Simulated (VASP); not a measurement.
**Energy of SnO along an even scaling of the cell**

System: SnO (Pm-3m, 2 atoms in the cell).
Method: Kohn-Sham DFT of a periodic cell, PBE, VASP PAW PBE potentials, recommended, no spin polarisation (VASP 6.6.1).

The 7 runs differ only in the geometry, by an even scaling of the cell at fixed fractional positions. The structure was built on a prototype by a generator; it need not be a known phase.

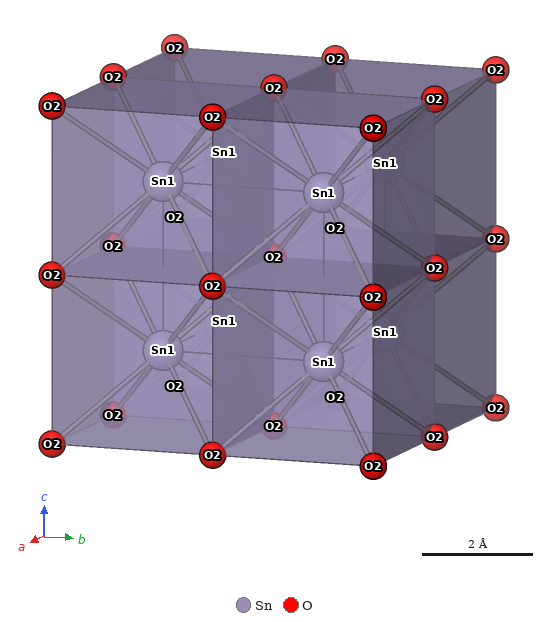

Figure 1. The structure of run 4 (polyhedral view of the cell of the calculation, seen slightly off an axis; polyhedra are completed across the faces of the cell; atoms are numbered from 1 in the order of the input).

## INCAR of run 4
```
SYSTEM = SnO
ALGO = Normal
EDIFF = 1E-7
ENCUT = 520
GGA = PE
ISIF = 2
ISMEAR = -1
LASPH = .True.
LCHARG = .False.
LREAL = .False.
LWAVE = .False.
NBANDS = 17
NELM = 100
PREC = Accurate
SIGMA = 0.05
```

## KPOINTS of run 4
```
k-points
0
Gamma
  9 9 9
  0 0 0
```

## POSCAR of run 4
```
SnO
1.0
    3.1319300000      0.0000000000      0.0000000000
    0.0000000000      3.1319300000      0.0000000000
    0.0000000000      0.0000000000      3.1319300000
Sn O
1 1
Direct
    0.0000000000      0.0000000000      0.0000000000
    0.5000000000      0.5000000000      0.5000000000
```

Command:
```bash
cat potpaw_PBE.64/Sn_d/POTCAR potpaw_PBE.64/O/POTCAR > POTCAR
mpirun -np 1 vasp_std > vasp.out
```

Lattice vectors (Å) and fractional positions of run 4:
```
   3.131930    0.000000    0.000000
   0.000000    3.131930    0.000000
   0.000000    0.000000    3.131930
Sn  0.000000  0.000000  0.000000
O   0.500000  0.500000  0.500000
```

Run 3 has the same physical settings and fractional positions; its lattice vectors (Å) are:
```
   3.110910    0.000000    0.000000
   0.000000    3.110910    0.000000
   0.000000    0.000000    3.110910
```

## Results, with one run withheld

| run | volume per atom (Å³) | free energy per atom, from the lowest run given (meV) | pressure (GPa) | gap on the mesh (eV) |
| --- | --- | --- | --- | --- |
| 1 | 14.439 | 20.13 | 7.09 | 0.33 |
| 2 | 14.746 | 8.79 | 4.45 | 0.38 |
| 3 | 15.053 | ? | ? | ? |
| 4 | 15.361 | 0.00 | −0.02 | 0.47 |
| 5 | 15.668 | 1.58 | −1.91 | 0.52 |
| 6 | 15.975 | 6.61 | −3.65 | 0.56 |
| 7 | 16.282 | 14.69 | −5.17 | 0.60 |

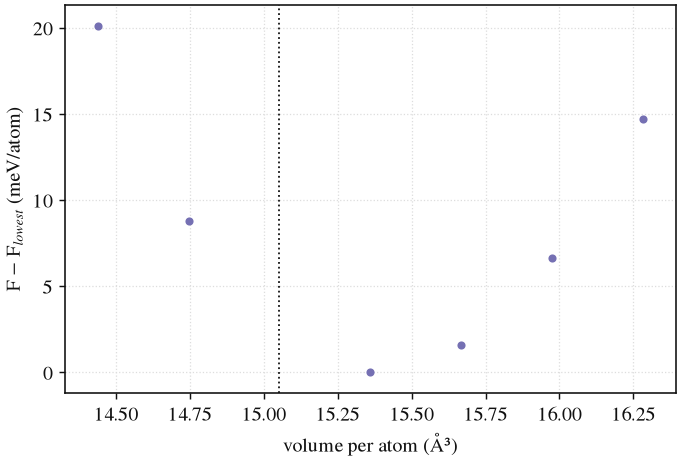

Figure 2. Free energy per atom of the runs given; the dotted line marks run 3.

Estimate the energy of run 3 from the others.

A cubic polynomial in V^(−2/3) (the Birch–Murnaghan form), fitted to the 6 runs given, misses them by at most 0.01 meV per atom. With x = V^(−2/3) − 0.16163 Å⁻², it reads F = −0.011701 − 45.106 x + 4.1034e+05 x² + 7.5484e+05 x³ (meV per atom). At run 3 it gives 2.25 meV per atom, and the run itself gives 2.24. The slope of the fit gives a pressure −dF/dV of 2.25 GPa there, and the run prints 2.09 GPa. The two needn't agree exactly: the fit is approximate, and the printed stress carries an error of its own. The fit has its minimum at 15.381 Å³ per atom, where V d²F/dV² gives 99.4 GPa: the bulk modulus at this level, since symmetry fixes the shape and the positions. The gap on the mesh goes, without turning, from 0.33 eV in run 1 to 0.60 eV in run 7; run 3 has 0.43 eV. These are gaps of this functional on this mesh, which can miss the band edges; they aren't the measured gap.

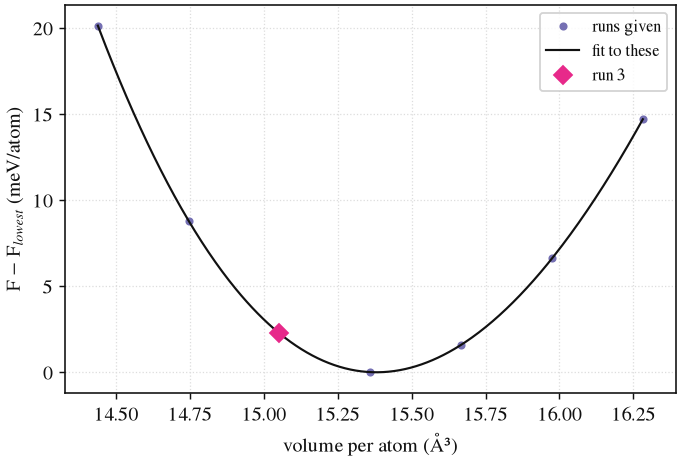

Figure 3. The fit and the withheld run.

## OSZICAR and lines of OUTCAR (run 3)
```
N       E                     dE             d eps       ncg     rms          rms(c)
DAV:   1     0.142550725371E+03    0.14255E+03   -0.10544E+04  1247   0.180E+03
DAV:   2     0.799169049968E+00   -0.14175E+03   -0.13550E+03  1342   0.395E+02
DAV:   3    -0.115107050525E+02   -0.12310E+02   -0.12244E+02  1300   0.101E+02
DAV:   4    -0.117540759311E+02   -0.24337E+00   -0.24325E+00  1417   0.147E+01
DAV:   5    -0.117601343990E+02   -0.60585E-02   -0.60581E-02  1542   0.227E+00    0.804E+00
DAV:   6    -0.101411092953E+02    0.16190E+01   -0.10984E+01  1415   0.425E+01    0.506E+00
DAV:   7    -0.986758615451E+01    0.27352E+00   -0.17715E+00  1442   0.782E+00    0.130E+00
DAV:   8    -0.983884935899E+01    0.28737E-01   -0.15719E-01  1413   0.328E+00    0.195E-01
DAV:   9    -0.983839040970E+01    0.45895E-03   -0.59267E-03  1580   0.778E-01    0.873E-02
DAV:  10    -0.983849430537E+01   -0.10390E-03   -0.54893E-04  1555   0.344E-01    0.320E-02
DAV:  11    -0.983846986852E+01    0.24437E-04   -0.16170E-04  1518   0.184E-01    0.211E-02
DAV:  12    -0.983846181467E+01    0.80538E-05   -0.18867E-05  1481   0.410E-02    0.244E-03
DAV:  13    -0.983846191103E+01   -0.96352E-07   -0.12416E-06  1443   0.926E-03    0.136E-03
DAV:  14    -0.983846156142E+01    0.34960E-06   -0.80332E-08   786   0.260E-03    0.286E-04
DAV:  15    -0.983846161194E+01   -0.50514E-07   -0.72639E-09   681   0.806E-04
   1 F= -.98384616E+01 E0= -.98382560E+01  d E =-.411266E-03
[... from OUTCAR:]
  free energy    TOTEN  =        -9.83846161 eV
  energy without entropy =       -9.83805035  energy(sigma->0) =       -9.83825598
 E-fermi :   8.3616     XC(G=0): -11.3718     alpha+bet :-14.4921
  free  energy   TOTEN  =        -9.8384616119 eV
  energy  without entropy=       -9.8380503463  energy(sigma->0) =       -9.83825598
```

Wall-clock times with 2 atoms in the input: PBE equation of state (6 runs), 8.6 to 14 s each; PBE single point, 12 s. They ran on one MPI rank of Intel Xeon Platinum 8375C (Ice Lake). The times give a sense of scale, and aren't a controlled comparison. The hosts were shared with other jobs.
